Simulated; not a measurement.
# Two runs on ZnO

System: ZnO (Fm-3m, 2 atoms in the cell).
Method of run 1: DFT r2SCAN, scalar-relativistic, plane waves, PAW, no spin polarisation.

The structure was made by a generator, so it may or may not be a known phase. Text and figures count atoms from 1; the logs count them from 0 in places.

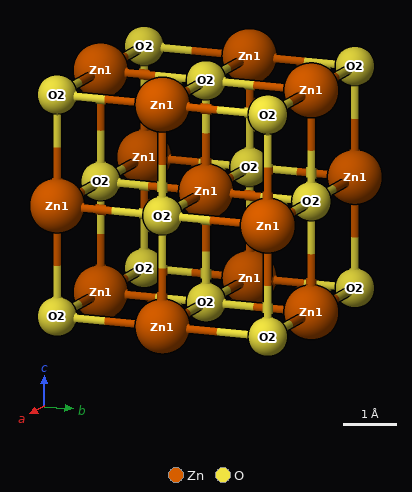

The structure as given in the input (ball-and-stick view of the cell 4 times as large as that of the calculation, set on its symmetry axes, seen slightly off an axis; atoms are numbered from 1 in the order of the input). An atom can appear more than once, as a periodic image. Near neighbours in the periodic cell (some may lie outside the picture): Zn has 6 O at 2.16 Å; O has 6 Zn at 2.16 Å.

## Input file, run 1
```yaml
crystal:
  lattice:
    - [0.0, 2.1648821421, 2.1648821421]
    - [2.1648821421, 0.0, 2.1648821421]
    - [2.1648821421, 2.1648821421, 0.0]
  atoms:
    - { symbol: Zn, position: [0.5, 0.5, 0.5] }
    - { symbol: O, position: [0.0, 0.0, 0.0] }
basis:
  ecutwfc: 500
kpoints:
  mp_grid: { grid: [12, 12, 12] }
  band_path:
    path:
      - [[0.0, 0.0, 0.0], [0.5, 0.0, 0.5], [0.625, 0.25, 0.625]]
      - [[0.375, 0.375, 0.75], [0.0, 0.0, 0.0], [0.5, 0.5, 0.5], [0.5, 0.25, 0.75], [0.5, 0.0, 0.5]]
    npoints: 14
hamiltonian:
  xc: r2scan
scf:
  occupations: { method: gaussian, width: 0.02 }
  n_extra_bands: 6
output:
  forces: true
  stress: true
  eigenvalues: true
  populations: true
  dos: { projected: true, de: 0.02, nscf_kmesh: { grid: [18, 18, 18] } }
  bader: true
  write_density: true
  write_potential: true
  elf: true
  volumetric_format: npy
```

Launched with:
```bash
dft run input.yaml --threads 1 --pin off --max-ram 2560MiB --backend cpu --events-out ev --progress --plain --runs-dir out
```

Hardware: 1 thread of Intel Xeon @ 2.50GHz (Skylake/Cascade Lake), 189 GiB of memory available, shared host.

## Output, shortened to warnings, some set-up lines, iterations and results (run 1)
```
Basis set: ecut = 500 eV, 531 PW (Γ), exchange–correlation on 96×96×96 points (64 copies of the dense FFT grid, shifted against one another)
Symmetry: 48 space group operations
k-points: 72 of 1728
Initial density: superposition of atomic densities (neutral atoms: chi_scale 0, normalization atom), corrected by the library's trained network
[...]
SCF iter   1: F=—  HF=-3894.693060 eV  |F-HF|=—  |Δ(HF+E_count)|=         —  Δρ=2.32e-2  dr2=5.36e-2  dr2_τ=4.30e-2  ethr=1.77e-3  ⟨swp⟩=5.1  Hψ=5626  notcnv=0  defer=1
SCF iter   2: F=—  HF=-3894.700608 eV  |F-HF|=—  |Δ(HF+E_count)|=   7.55e-3  Δρ=4.50e-3  dr2=2.28e-3  dr2_τ=5.11e-4  ethr=2.98e-4  ⟨swp⟩=2.5  Hψ=2602  notcnv=0  defer=107
SCF iter   3: F=—  HF=-3894.699156 eV  |F-HF|=—  |Δ(HF+E_count)|=   1.45e-3  Δρ=4.55e-3  dr2=1.54e-3  dr2_τ=1.03e-4  ethr=1.27e-5  ⟨swp⟩=2.3  Hψ=1909  notcnv=0  defer=107
SCF iter   4: F=—  HF=-3894.699264 eV  |F-HF|=—  |Δ(HF+E_count)|=   1.08e-4  Δρ=2.17e-3  dr2=8.95e-4  dr2_τ=8.30e-5  ethr=8.57e-6  ⟨swp⟩=3.0  Hψ=1945  notcnv=0  defer=107
SCF iter   5: F=—  HF=-3894.699050 eV  |F-HF|=—  |Δ(HF+E_count)|=   2.14e-4  Δρ=1.22e-4  dr2=1.27e-6  dr2_τ=6.11e-7  ethr=4.97e-6  ⟨swp⟩=2.1  Hψ=1483  notcnv=0  defer=107
SCF iter   6: F=—  HF=-3894.699052 eV  |F-HF|=—  |Δ(HF+E_count)|=   1.87e-6  Δρ=3.65e-5  dr2=1.33e-7  dr2_τ=9.12e-9  ethr=5.56e-10  ⟨swp⟩=12.7  Hψ=7820  notcnv=0
SCF iter   7: F=-3894.699052 eV  HF=-3894.699052 eV  |F-HF|=3.22e-10  |Δ(HF+E_count)|=   1.71e-8  Δρ=2.21e-6  dr2=3.78e-10  dr2_τ=8.50e-11  ethr=5.56e-10  ⟨swp⟩=7.0  Hψ=5026  …
SCF 1 converged in 7 iterations: F = -3894.699052 eV  dr2 = 3.78e-10
NSCF: frozen V_eff on 86 k-points
NSCF: frozen V_eff on 195 k-points
SCF converged after 7 iterations
Free energy (F): -3894.699052 eV
Harris-Foulkes:  -3894.699052 eV  (|F-HF|=3.22e-10)
Internal energy: -3894.699052 eV  (E = F + TS)
E sigma→0 (E₀):  -3894.699052 eV
Fermi energy:    9.740136 eV
--- Per-component energies (eV) ---
  E_band       = 62.404854
  E_kinetic    = 306.021632
  E_local      = -1745.071719  (includes V_loc(G=0)·N_el)
  E_nonlocal   = 673.151723
  E_hartree    = 717.587787
  E_xc         = -196.025311
  E_vxc        = -157.180745  (∫ρ·V_xc dr)
  E_paw        = -2016.887076  (= ΣΔE_a)
  E_vpaw       = -459.063038  (= ΣTr[D̂ρ^β])
  E_aug_tail   = 0.001101  (compensation charges beyond the density's cutoff)
  E_vtau       = 9.370734  (kinetic-family band-sum trace: ∫τ·v_τ [+ j·A + Jᵃ·Aᵃ] dr)
  E_ewald      = -1633.262629
  E_core_change = -0.214560  (= ΣΔE_core)
  E_smearing   = -0.000000  (= −TS)
  E_closure    = 0.000000  (closes the sum)
  Σ components = -3894.699052   (vs F -3894.699052, Δ=0.00e0)
--- Forces (eV/Å), atoms counted from 1 ---
  atom   1  Zn     0.00000000     0.00000000     0.00000000
  atom   2  O     -0.00000000     0.00000000    -0.00000000
  max |Σ_I F_I| component: 2.11e-29 eV/Å
--- Stress (GPa, compression-positive) ---
       -7.613623       0.000000       0.000000
       -0.000000      -7.613623       0.000000
       -0.000000       0.000000      -7.613623
  P = ⅓ Tr σ = -7.6136 GPa (-76.136 kbar)
--- Löwdin populations: 2 sites ---
  site symbol       q [e]
     0     Zn     10.5709
     1      O      7.2715
  spilling = 0.008754 (of n_electrons = 18.000000)
--- Bader charges: 2 sites ---
  site symbol  charge [e]  shift [e]
     0     Zn      1.3298     0.0051
     1      O     -1.3298     0.0051
  estimated error of the sums over rays = 3.5e-4 e
```

For run 2 the input was changed thus:
```diff
-  ecutwfc: 500
+  ecutwfc: 420
-  xc: r2scan
+  xc: pbe
-  write_density: true
-  write_potential: true
-  elf: true
-  volumetric_format: npy
```

What does this change do to the results?

The total energies belong to different methods, so their difference says nothing on which is more stable or more accurate. The gap on the mesh goes from 1.36 to 0.75 eV. The pressure goes from −7.61 to 0.03 GPa. The functional changes from r2SCAN to PBE. The SCF takes 6 iterations against 7. The plane waves at Γ go from 531 to 411.

## Output, shortened to warnings, some set-up lines, iterations and results (run 2)
```
Basis set: ecut = 420 eV, 411 PW (Γ), exchange–correlation on 48×48×48 points (8 copies of the dense FFT grid, shifted against one another)
Symmetry: 48 space group operations
k-points: 72 of 1728
Initial density: superposition of atomic densities (neutral atoms: chi_scale 0, normalization atom), corrected by the library's trained network
[...]
SCF iter   1: F=—  HF=-3886.540724 eV  |F-HF|=—  |Δ(HF+E_count)|=         —  Δρ=1.73e-3  dr2=2.73e-4  ethr=1.77e-3  ⟨swp⟩=5.0  Hψ=5507  notcnv=0
SCF iter   2: F=—  HF=-3886.541219 eV  |F-HF|=—  |Δ(HF+E_count)|=   4.95e-4  Δρ=4.71e-4  dr2=1.34e-5  ethr=1.52e-6  ⟨swp⟩=2.0  Hψ=2508  notcnv=0  defer=102
SCF iter   3: F=—  HF=-3886.541221 eV  |F-HF|=—  |Δ(HF+E_count)|=   1.50e-6  Δρ=3.11e-4  dr2=6.57e-6  ethr=7.46e-8  ⟨swp⟩=2.0  Hψ=1565  notcnv=0  defer=102
SCF iter   4: F=—  HF=-3886.541241 eV  |F-HF|=—  |Δ(HF+E_count)|=   2.03e-5  Δρ=5.93e-5  dr2=3.69e-7  ethr=3.65e-8  ⟨swp⟩=2.6  Hψ=1638  notcnv=0  defer=102
SCF iter   5: F=-3886.541241 eV  HF=-3886.541241 eV  |F-HF|=3.28e-8  |Δ(HF+E_count)|=   3.30e-7  Δρ=1.88e-5  dr2=6.10e-8  ethr=2.05e-9  ⟨swp⟩=2.0  Hψ=1615  notcnv=0  defer=102
SCF iter   6: F=-3886.541241 eV  HF=-3886.541241 eV  |F-HF|=7.25e-9  |Δ(HF+E_count)|=  1.10e-10  Δρ=6.40e-6  dr2=8.67e-9  ethr=3.39e-10  ⟨swp⟩=4.7  Hψ=4477  notcnv=0
SCF 1 converged in 6 iterations: F = -3886.541241 eV  dr2 = 8.67e-9
NSCF: frozen V_eff on 86 k-points
NSCF: frozen V_eff on 195 k-points
SCF converged after 6 iterations
Free energy (F): -3886.541241 eV
Harris-Foulkes:  -3886.541241 eV  (|F-HF|=7.25e-9)
Internal energy: -3886.541241 eV  (E = F + TS)
E sigma→0 (E₀):  -3886.541241 eV
Fermi energy:    9.817158 eV
--- Per-component energies (eV) ---
  E_band       = 71.966104
  E_kinetic    = 305.613022
  E_local      = -1737.806842  (includes V_loc(G=0)·N_el)
  E_nonlocal   = 669.547890
  E_hartree    = 711.506168
  E_xc         = -209.701885
  E_vxc        = -144.664670  (∫ρ·V_xc dr)
  E_paw        = -1992.439018  (= ΣΔE_a)
  E_vpaw       = -443.736858  (= ΣTr[D̂ρ^β])
  E_aug_tail   = 0.002054  (compensation charges beyond the density's cutoff)
  E_ewald      = -1633.262629
  E_smearing   = -0.000000  (= −TS)
  E_closure    = 0.000000  (closes the sum)
  Σ components = -3886.541241   (vs F -3886.541241, Δ=0.00e0)
--- Forces (eV/Å), atoms counted from 1 ---
  atom   1  Zn     0.00000000    -0.00000000     0.00000000
  atom   2  O     -0.00000000     0.00000000    -0.00000000
  max |Σ_I F_I| component: 2.30e-29 eV/Å
--- Stress (GPa, compression-positive) ---
        0.027419      -0.000000       0.000000
       -0.000000       0.027419      -0.000000
        0.000000       0.000000       0.027419
  P = ⅓ Tr σ = 0.0274 GPa (0.274 kbar)
--- Löwdin populations: 2 sites ---
  site symbol       q [e]
     0     Zn     10.6093
     1      O      7.2274
  spilling = 0.009070 (of n_electrons = 18.000000)
--- Bader charges: 2 sites ---
  site symbol  charge [e]  shift [e]
     0     Zn      1.2623     0.0043
     1      O     -1.2623     0.0043
  estimated error of the sums over rays = 3.8e-4 e
```

## The two runs side by side

```csv
quantity,run 1,run 2
outcome,converged,converged
free energy per atom (eV),−1947.3495,−1943.2706
gap on the mesh (eV),1.36,0.75
pressure (GPa),−7.61,0.03
largest force (eV/Å),0.000,0.000
SCF iterations,7,6
irreducible k-points,72,72
plane waves at Γ,531,411
wall time (shared host),48 s,34 s
```

For run 1: The cell is under a tension of 7.6 GPa at this level, so it is not at its volume of zero pressure.
